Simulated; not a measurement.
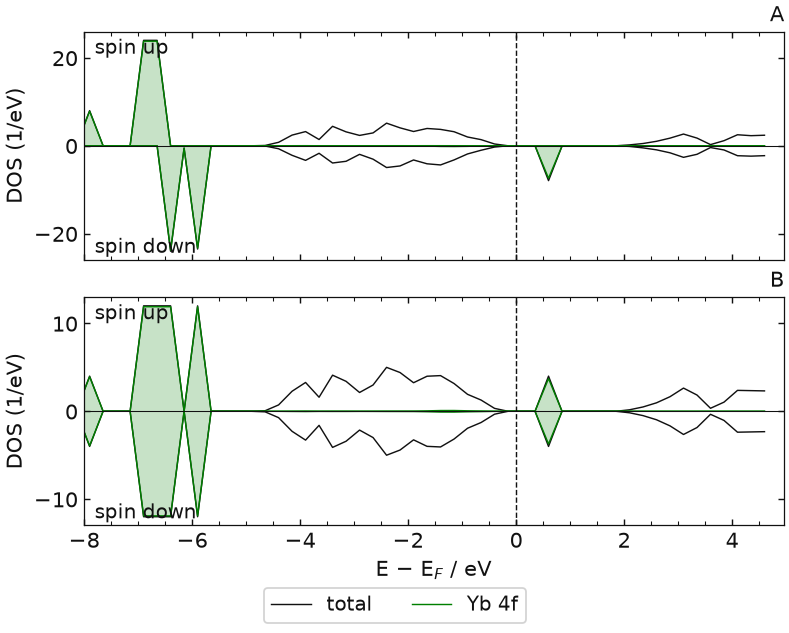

Spin-resolved densities of states of LiYbS$_{2}$, space group R-3m (No. 166), 8 atoms in the cell, a structure borrowed from another compound, in two magnetic states on the same cell (spin down negative; each from its own Fermi level). Level of theory: DFT with PBE, PAW plane waves, Ueff = 6.71 eV on Yb f, spin-polarised, 6×6×2 k mesh, 420 eV cutoff.

**Which panel is which state: antiferromagnetic and ferromagnetic?**

A is ferromagnetic (net moment 2.0 μB, local moments 2.0 μB in all, gap 0.76 eV); B is antiferromagnetic (net moment 0.0 μB, local moments 2.0 μB in all, gap 0.76 eV). Unequal spin channels mark a net moment; equal ones mean that moments cancel or are absent.

**Which of these states is lowest in energy?**

The two lowest lie within 1 meV an atom, the antiferromagnetic one lower, which is too close to call at this level.

The structure was built from a prototype or by substitution, so it need not be a known phase. The atoms aren't at rest in this cell (largest force 1.8 eV/Å), so the relaxed material can differ. Spin-orbit coupling is left out, which matters for Yb.

Of two timed runs behind this (inputs of 8 atoms), the shorter took 58 s of wall time and the longer 71 s, on one thread (processor not recorded). The program was a development build.
